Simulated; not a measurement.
## Band-structure calculation, with input and output: TaO$_{2}$

TaO$_{2}$ (6 atoms in the cell), computed with DFT PBE+D3(BJ), scalar-relativistic, plane waves, PAW, no spin polarisation.

The structure was made by a generator, so it may or may not be a known phase. Figures and captions count atoms from 1; the log counts them from 0 in places.

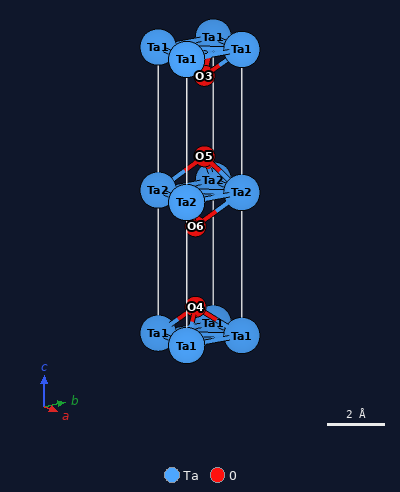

**Figure 1.** The input geometry (ball-and-stick view of the cell of the calculation, seen slightly off an axis; atoms are numbered from 1 in the order of the input). Near neighbours in the crystal (not all of them lie inside the picture): Ta has 6 O at 2.08 Å and 6 Ta at 3.03 Å; O has 3 Ta at 2.08 Å.

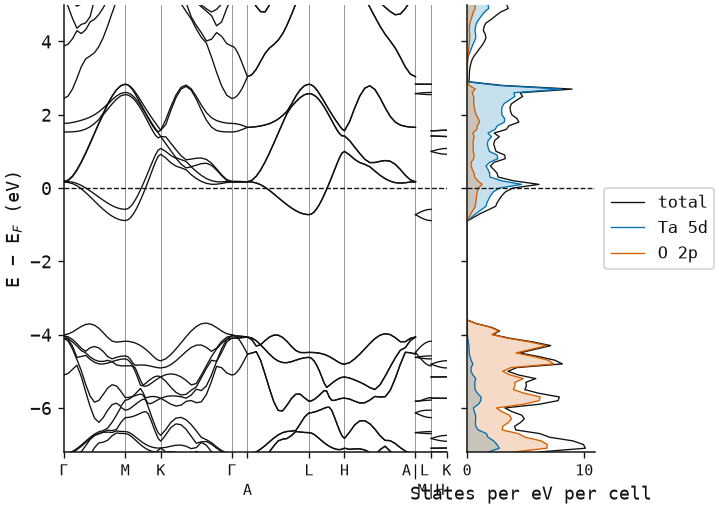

**Figure 2.** Band structure along Γ–M–K–Γ–A–L–H–A|L–M|H–K and density of states (projected on Löwdin-orthogonalised atomic shells), with energies from the Fermi level. Bands cross the Fermi level: a metal at this level of theory.

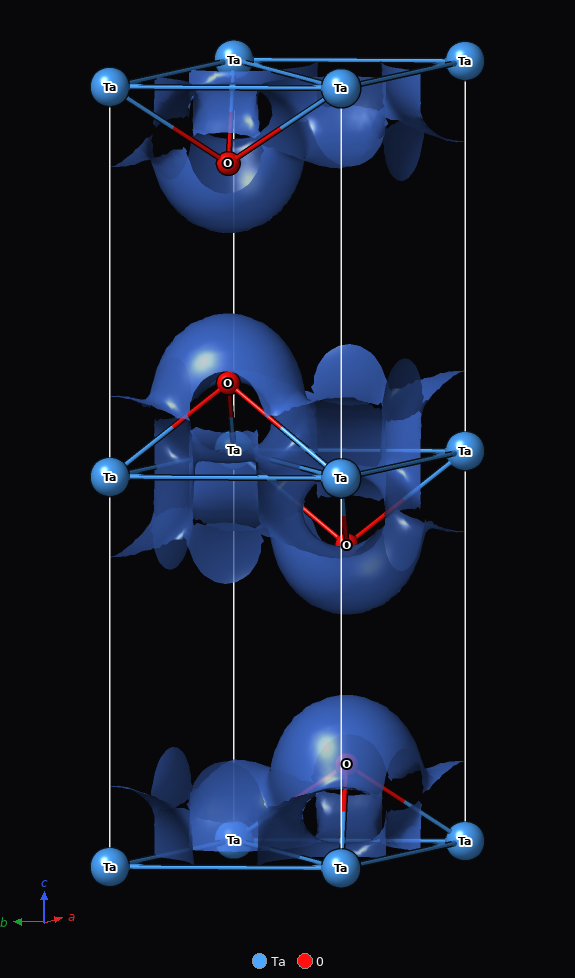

**Figure 3.** Isosurface of the valence pseudo-density at 0.4 e/Å³ (blue), seen at an oblique angle. Sticks mark near contacts. The outline is the cell set on symmetry axes. At this value the density is joined into sheets; it holds about 85 % of the electrons treated as valence (semicore included). It is pinched off along the Ta–Ta (3.03 Å) contacts. On the grid the lowest density along these lines, outside the cores, is 0.69 e/Å³ (Ta–O, 2.08 Å) and 0.26 e/Å³ (Ta–Ta, 3.03 Å). In a PAW calculation such maps are meaningful between the atoms, not at the nuclei.

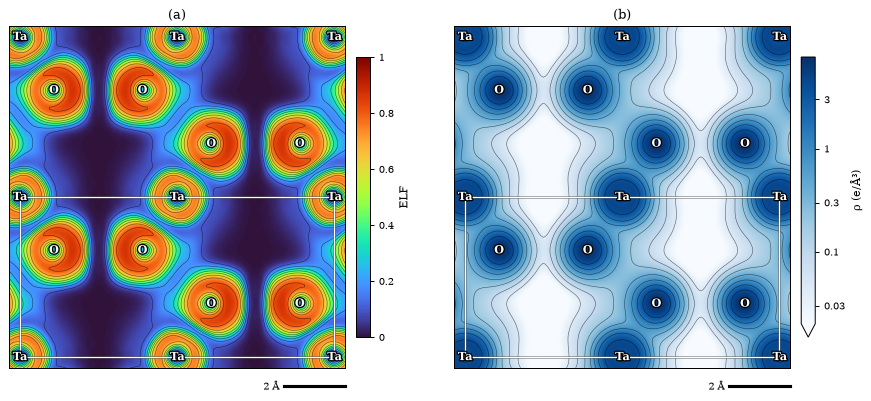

**Figure 4.** (a) electron localisation function; (b) valence electron density on the (110) plane of the conventional cell. Atoms in the plane: Ta and O. Ta–O (2.08 Å): ρ is about 0.71 e/Å³ halfway; the ELF peaks at about 0.80 in the valence shell of O, 0.6 Å from its nucleus, and drops to about 0.20 between the two atoms (a polar contact without a shared pair, in a metal). Away from the nuclei the density in this plane falls to 0.005 e/Å³ at its lowest. The strong features right at Ta lie inside the PAW spheres (semicore, d or f shells) and say nothing about bonding.

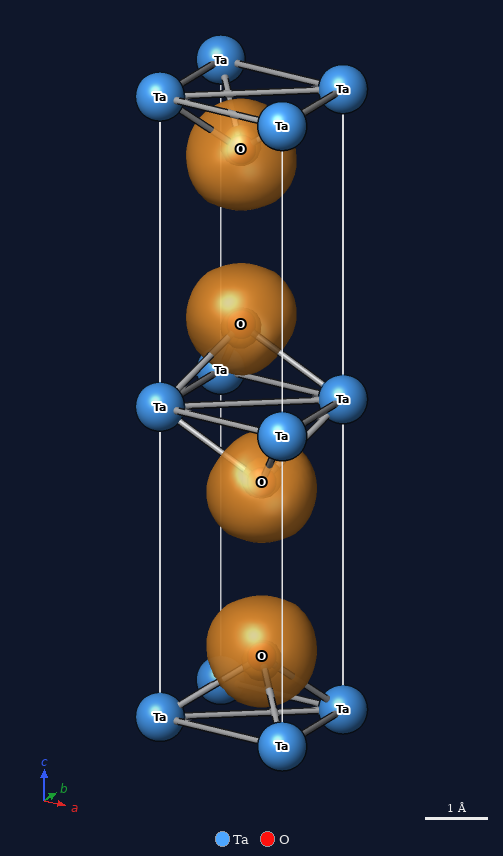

**Figure 5.** Isosurface of the ELF at 0.65 (orange), seen slightly off an axis. Core shells and regions of very low density are left out. Sticks mark near contacts. The outline is the cell set on symmetry axes. Values along some short contacts: Ta–O (2.08 Å): the ELF peaks at about 0.80 in the valence shell of O, 0.6 Å from its nucleus, and drops to about 0.20 between the two atoms (no shared pair; the contact is polar). Ta–Ta (3.03 Å): the ELF is about 0.15 at the midpoint (no localised pair between them).

These pictures come from the run below.

The input:
```yaml
crystal:
  lattice:
    - [3.0252752616, 0.0, 0.0]
    - [-1.5126376308, 2.61996523, 0.0]
    - [0.0, 0.0, 10.2971663041]
  atoms:
    - { symbol: Ta, position: [0.0, 0.0, 0.0] }
    - { symbol: Ta, position: [0.0, 0.0, 0.5] }
    - { symbol: O, position: [0.3333333333, 0.6666666667, 0.890729457] }
    - { symbol: O, position: [0.6666666667, 0.3333333333, 0.109270543] }
    - { symbol: O, position: [0.3333333333, 0.6666666667, 0.609270543] }
    - { symbol: O, position: [0.6666666667, 0.3333333333, 0.390729457] }
basis:
  ecutwfc: 420
kpoints:
  mp_grid: { grid: [15, 15, 4] }
  band_path:
    path:
      - [[0.0, 0.0, 0.0], [0.5, 0.0, 0.0], [0.33333333, 0.33333333, 0.0], [0.0, 0.0, 0.0], [0.0, 0.0, 0.5], [0.5, 0.0, 0.5], [0.33333333, 0.33333333, 0.5], [0.0, 0.0, 0.5]]
      - [[0.5, 0.0, 0.5], [0.5, 0.0, 0.0]]
      - [[0.33333333, 0.33333333, 0.5], [0.33333333, 0.33333333, 0.0]]
    npoints: 14
hamiltonian:
  xc: pbe
  dispersion: d3bj
scf:
  occupations: { method: gaussian, width: 0.1 }
  n_extra_bands: 15
output:
  forces: true
  stress: true
  eigenvalues: true
  populations: true
  dos: { projected: true, de: 0.02, nscf_kmesh: { grid: [18, 18, 5] } }
  bader: true
  write_density: true
  write_potential: true
  elf: true
  volumetric_format: npy
```

Launched with:
```bash
dft run input.yaml --threads 1 --pin off --max-ram 2048MiB --backend cpu --events-out ev --progress --plain --runs-dir out
```

Log:
```
scf.n_extra_bands = 15 over 25 filled bands (N_el = 50.0): the run solves 40 bands
Engine: dft, x86_64-unknown-linux-gnu
Pseudopotentials: kind: paw
Pseudopotential: Ta, paw, valence charge 13, recommended cutoff 420 eV (normal), Ta.paw
Pseudopotential: O, paw, valence charge 6, recommended cutoff 420 eV (normal), O.paw
Functional definition: PBE
  parameter kappa = 0.804
  parameter beta = 0.06672455060314922
  exchange = pbe_x(kappa = kappa, mu = beta*pi^2/3)
  correlation = pbe_c(beta = beta)
Crystal: 6 atoms, lattice volume = 81.617 Å³
Basis set: ecut = 420 eV, 1547 PW (Γ), exchange–correlation on 48×48×144 points (8 copies of the dense FFT grid, shifted against one another)
Bands: 40, of which v1, the nominal top of the filled ones, is band 25 counted from 1 (24 counted from 0)
Symmetry: 24 space group operations
Space group: P63/mmc (ITA 194), of the structure as read, at distance tolerance 4.3e-5 Å
k-points: 81 of 900
Non-local potential: Ta, projectors of the file, l = 0: 3, l = 1: 2, l = 2: 2, l = 3: 1
Non-local potential: O, projectors of the file, l = 0: 2, l = 1: 2, l = 2: 1
PAW form: soft (Blöchl's): semilocal exchange-correlation on the pseudo side does not see the compensation charge
PAW one-centre angular grid: Ta, 590 points (default); XC on 64 Gauss nodes
PAW one-centre angular grid: O, 110 points (default); XC on 64 Gauss nodes
Initial density: superposition of atomic densities (neutral atoms: chi_scale 0, normalization atom), corrected by the library's trained network
Initial wavefunctions: pseudopotential atomic-orbital guess
Functional: x = pbe(κ = 0.804, μ = 0.2195149727645171), c = pbe(β = 0.06672455060314922)
SCF iter   1: F=—  HF=-22139.352734 eV  |F-HF|=—  |Δ(HF+E_count)|=         —  Δρ=6.80e-3  dr2=2.29e-2  ethr=1.77e-3  ⟨swp⟩=6.1  Hψ=14427  notcnv=0  defer=228
preconditioner: auto → LDOS  [metal: Δε(μ)=0.011 eV  Ē_g=14.562 eV  σ=0.100 eV  W_gap=0.06  n_scr=26 (ndim 8)  ℏωp=24.0 eV  f_vac=0.165  D(μ)=3.78/eV (n_scr^D=38)  β→1.0]
SCF iter   2: F=—  HF=-22139.352906 eV  |F-HF|=—  |Δ(HF+E_count)|=   1.73e-4  Δρ=3.59e-3  dr2=6.33e-3  ethr=4.57e-5  ⟨swp⟩=2.0  Hψ=5179  notcnv=0  defer=553
SCF iter   3: F=—  HF=-22139.350887 eV  |F-HF|=—  |Δ(HF+E_count)|=   2.02e-3  Δρ=5.46e-4  dr2=1.98e-4  ethr=1.27e-5  ⟨swp⟩=2.0  Hψ=3842  notcnv=0  defer=553
SCF iter   4: F=—  HF=-22139.350937 eV  |F-HF|=—  |Δ(HF+E_count)|=   5.02e-5  Δρ=8.19e-5  dr2=3.44e-6  ethr=3.97e-7  ⟨swp⟩=2.0  Hψ=3835  notcnv=0  defer=553
SCF iter   5: F=—  HF=-22139.350721 eV  |F-HF|=—  |Δ(HF+E_count)|=   2.16e-4  Δρ=1.96e-5  dr2=2.09e-7  ethr=6.87e-9  ⟨swp⟩=2.7  Hψ=4641  notcnv=0  defer=553
SCF iter   6: F=-22139.350721 eV  HF=-22139.350721 eV  |F-HF|=4.71e-9  |Δ(HF+E_count)|=   6.98e-8  Δρ=2.68e-6  dr2=3.23e-9  ethr=2.00e-10  ⟨swp⟩=16.9  Hψ=25405  notcnv=0
SCF 1 converged in 6 iterations: F = -22139.350721 eV  dr2 = 3.23e-9
  greatest PAW one-centre occupation: 0.999 electrons in one spin orbital (limit 2), on the Ta atom at site 1 (counted from 0), in its partial waves of l = 0
NSCF: frozen V_eff on 129 k-points
NSCF: frozen V_eff on 111 k-points
SCF converged after 6 iterations
Free energy (F): -22139.350721 eV
Harris-Foulkes:  -22139.350721 eV  (|F-HF|=4.71e-9)
Internal energy: -22139.332021 eV  (E = F + TS)
E sigma→0 (E₀):  -22139.341371 eV
Entropy (-TS):   -0.018701 eV (-3.117 meV/atom)
Fermi energy:    11.088155 eV
--- Per-component energies (eV) ---
  E_band       = -469.283308
  E_kinetic    = 1431.599503
  E_local      = -3996.370201  (includes V_loc(G=0)·N_el)
  E_nonlocal   = 219.820994
  E_hartree    = 1513.737512
  E_xc         = -731.419837
  E_vxc        = -783.741495  (∫ρ·V_xc dr)
  E_paw        = -17425.018173  (= ΣΔE_a)
  E_vpaw       = -368.077763  (= ΣTr[D̂ρ^β])
  E_aug_tail   = 0.010278  (compensation charges beyond the density's cutoff)
  E_ewald      = -3150.452957
  E_disp       = -1.239139  (pairwise vdW)
  E_smearing   = -0.018701  (= −TS)
  E_closure    = 0.000000  (closes the sum)
  Σ components = -22139.350721   (vs F -22139.350721, Δ=0.00e0)
--- Forces (eV/Å), atoms counted from 1 ---
  atom   1  Ta     0.00000000    -0.00000000     0.00000000
  atom   2  Ta     0.00000000    -0.00000000     0.00000000
  atom   3  O      0.00000000    -0.00000000    -0.00016360
  atom   4  O      0.00000000     0.00000000     0.00016360
  atom   5  O      0.00000000    -0.00000000     0.00016360
  atom   6  O      0.00000000     0.00000000    -0.00016360
  max |Σ_I F_I| component: 7.40e-17 eV/Å
--- Stress (GPa, compression-positive) ---
        0.001643       0.000000       0.000000
       -0.000000       0.001643       0.000000
        0.000000       0.000000       0.033385
  P = ⅓ Tr σ = 0.0122 GPa (0.122 kbar)
--- Band table (eV; the first three rows and the last of 81) ---
  k-point 0: bands = ["-58.8149", "-58.8149", "-25.3949", "-25.3939", "-25.0643", "-25.0643", "-25.0643", "-25.0643", "-10.1587", "-10.0688", "-8.4103", "-8.2795", "2.8286", "3.4612", "3.8108", "3.8108", "3.8388", "3.8388", "5.9857", "6.9910", "6.9910", "7.0563", "7.0563", "7.0845", "11.2500", "11.2500", "11.2684", "11.2684", "12.6175", "12.8510", "13.5315", "14.9604", "16.2816", "16.2816", "16.3643", "16.3643", "16.6754", "18.0342", "20.1339", "21.0464"]
  k-point 1: bands = ["-58.8149", "-58.8149", "-25.3948", "-25.3941", "-25.0643", "-25.0643", "-25.0643", "-25.0643", "-10.1463", "-10.0827", "-8.3904", "-8.2980", "2.9035", "3.3441", "3.8147", "3.8147", "3.8346", "3.8346", "6.1630", "6.9311", "7.0001", "7.0001", "7.0467", "7.0467", "11.2527", "11.2527", "11.2657", "11.2657", "12.6586", "12.8207", "13.6935", "14.6640", "16.2936", "16.2936", "16.3520", "16.3520", "16.9669", "17.8873", "20.2331", "20.8638"]
  k-point 2: bands = ["-58.8150", "-58.8150", "-25.3944", "-25.3944", "-25.0643", "-25.0643", "-25.0643", "-25.0643", "-10.1153", "-10.1153", "-8.3435", "-8.3435", "3.1041", "3.1041", "3.8244", "3.8244", "3.8244", "3.8244", "6.5579", "6.5579", "7.0231", "7.0231", "7.0231", "7.0231", "11.2591", "11.2591", "11.2591", "11.2591", "12.7443", "12.7443", "14.1267", "14.1267", "16.3226", "16.3226", "16.3226", "16.3226", "17.4848", "17.4848", "20.5096", "20.5096"]
  k-point 80: bands = ["-58.7522", "-58.7522", "-25.6860", "-25.6860", "-25.6859", "-25.6859", "-25.1592", "-25.1592", "-8.8430", "-8.8430", "-8.7604", "-8.7604", "3.8778", "3.8778", "3.9889", "3.9889", "4.2553", "4.2553", "5.3547", "5.3547", "5.9321", "5.9321", "6.2809", "6.2809", "12.0871", "12.0871", "12.5093", "12.5093", "12.6503", "12.6503", "16.8760", "16.8760", "16.9153", "16.9153", "21.1039", "21.1039", "21.4837", "21.4837", "22.6779", "22.6779"]
--- Löwdin populations: 6 sites ---
  site symbol       q [e]
     0     Ta     11.6134
     1     Ta     11.6134
     2      O      6.6232
     3      O      6.6232
     4      O      6.6232
     5      O      6.6232
  spilling = 0.005604 (of n_electrons = 50.000000)
--- Bader charges: 6 sites ---
  site symbol  charge [e]  shift [e]
     0     Ta      2.4334     0.0029
     1     Ta      2.4334     0.0029
     2      O     -1.2167     0.0015
     3      O     -1.2167     0.0015
     4      O     -1.2167     0.0015
     5      O     -1.2167     0.0015
  estimated error of the sums over rays = 6.3e-4 e
```

File populations.tsv:
```
# site	symbol	l	j	q
# orbitals = lowdin
# n_electrons = 50.000000
# spilling = 0.005604
0	Ta	0_5S	-	1.964883
0	Ta	0_6S	-	0.466704
0	Ta	1_5P	-	5.989940
0	Ta	2_5D	-	3.191897
1	Ta	0_5S	-	1.964883
1	Ta	0_6S	-	0.466704
1	Ta	1_5P	-	5.989940
1	Ta	2_5D	-	3.191897
2	O	0_2S	-	1.759412
2	O	1_2P	-	4.863827
3	O	0_2S	-	1.759412
3	O	1_2P	-	4.863827
4	O	0_2S	-	1.759412
4	O	1_2P	-	4.863827
5	O	0_2S	-	1.759412
5	O	1_2P	-	4.863827
```

Summary:

```csv
quantity,value
outcome,converged
space group (tolerance 0.01 Å),P6₃/mmc (194)
electrons treated,50
free energy,−22139.3507 eV
Fermi energy,11.088 eV
gap on the k-point mesh,none (metallic)
pressure,0.01 GPa
largest force (length of the vector),under 0.001 eV/Å
hardware,"1 thread of Intel Xeon (Granite Rapids), 120 GiB of memory available, shared host"
wall time,65 s
peak memory,0.58 GiB
```

Spin–orbit coupling is left out, which matters for Ta.
